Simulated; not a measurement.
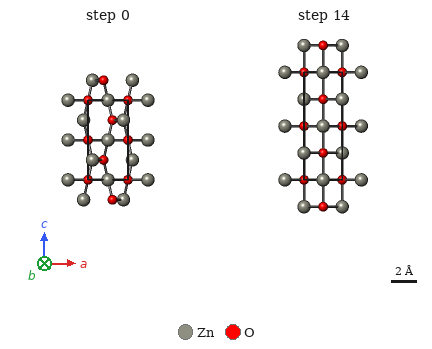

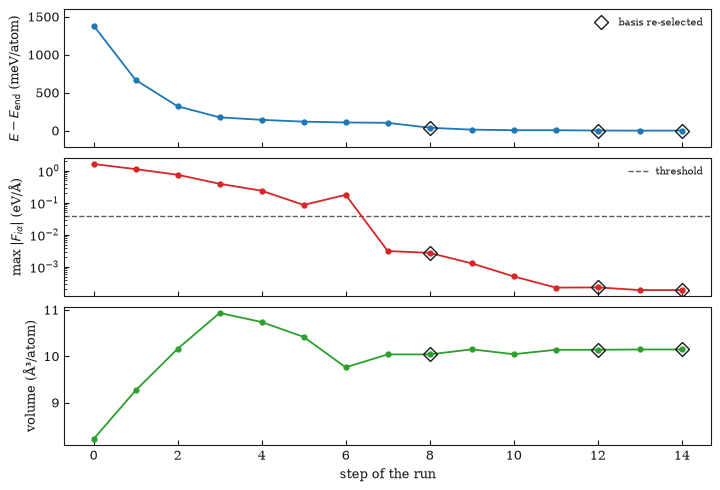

First and last geometry of a relaxation of a crystal of ZnO (a generated structure, set up in P4_322) (coarse preliminary run), with the history of the run. Style: ball-and-stick. Shown: the cell of the calculation, along the b axis.

Level of theory: DFT PBE, scalar-relativistic, plane waves, PAW.

Input
```yaml
crystal:
  lattice:
    - [3.20600844, 0.0, 0.0]
    - [0.0, 3.20600844, 0.0]
    - [0.0, 0.0, 6.3944093]
  atoms:
    - { symbol: Zn, position: [0.11138201, 0.5, 0.25] }
    - { symbol: Zn, position: [0.5, 0.88861799, 0.5] }
    - { symbol: Zn, position: [0.5, 0.11138201, 0.0] }
    - { symbol: Zn, position: [0.88861799, 0.5, 0.75] }
    - { symbol: O, position: [0.0, 0.61138201, 0.5] }
    - { symbol: O, position: [0.38861799, 0.0, 0.25] }
    - { symbol: O, position: [0.61138201, 0.0, 0.75] }
    - { symbol: O, position: [0.0, 0.38861799, 0.0] }
basis:
  ecutwfc: 420
kpoints:
  mp_grid: { grid: [6, 6, 4] }
hamiltonian:
  xc: pbe
scf:
  occupations: { method: gaussian, width: 0.1 }
  lower_state_search: "off"
output:
  forces: true
  stress: true
  eigenvalues: true
relax:
  adjacent_minimum: "off"
  f_tol: 0.04
  max_steps: 70
  cell: { stress_tol: 0.4 }
```

Command:
```bash
dft run input.yaml --threads 1 --pin off --max-ram 2560MiB --backend cpu --events-out ev --progress --plain --runs-dir out
```

Question: Did the run converge, and what did it change?

Answer: It converged. The largest moves relative to the cell, 0.34 Å, are those of 8 atoms (Zn1, Zn2, Zn3, Zn4 and others). Zn3 goes along −b. By element the largest moves are Zn 0.34 Å, O 0.34 Å. Cell: a = b 3.206 → 3.066 Å (−4.4 %), c 6.394 → 8.633 Å (+35.0 %). Volume +23.5 %. Among the contacts that change: Zn1–Zn2 2.379 → 3.059 Å, Zn1–O6 2.818 → 2.168 Å, Zn1–O5 1.676 → 2.158 Å, Zn1–O6 (another image) 1.833 → 2.168 Å. New near contacts form: Zn1–O6 (2.82 → 2.17 Å), Zn2–O5 (2.82 → 2.17 Å), Zn3–O8 (2.82 → 2.17 Å), Zn4–O7 (2.82 → 2.17 Å). Among the angles between lasting bonds that change: O6–Zn1–O6 122.0° → 90.0°, Zn1–O6–Zn1 122.0° → 90.0°, O5–Zn1–O8 155.4° → 180.0°. The space group (tolerance 0.01 Å) goes from P4_322 (No. 95) to I4/mmm (No. 139). Over 11 accepted moves (14 points after the start) the energy falls by 1384 meV per atom. The largest force component goes from 1.6 to 0.00019 eV/Å. Pressure: 138.87 GPa at the start and 0.03 GPa at the end. The SCF was repeated 3 times at an unchanged geometry on a basis and grid sized afresh for the cell, which shifted the energy by 64.5 meV per atom at most. Cost: 2.3 min on 1 thread of Arm Neoverse V2, with other jobs on the host, peak memory 0.36 GiB.
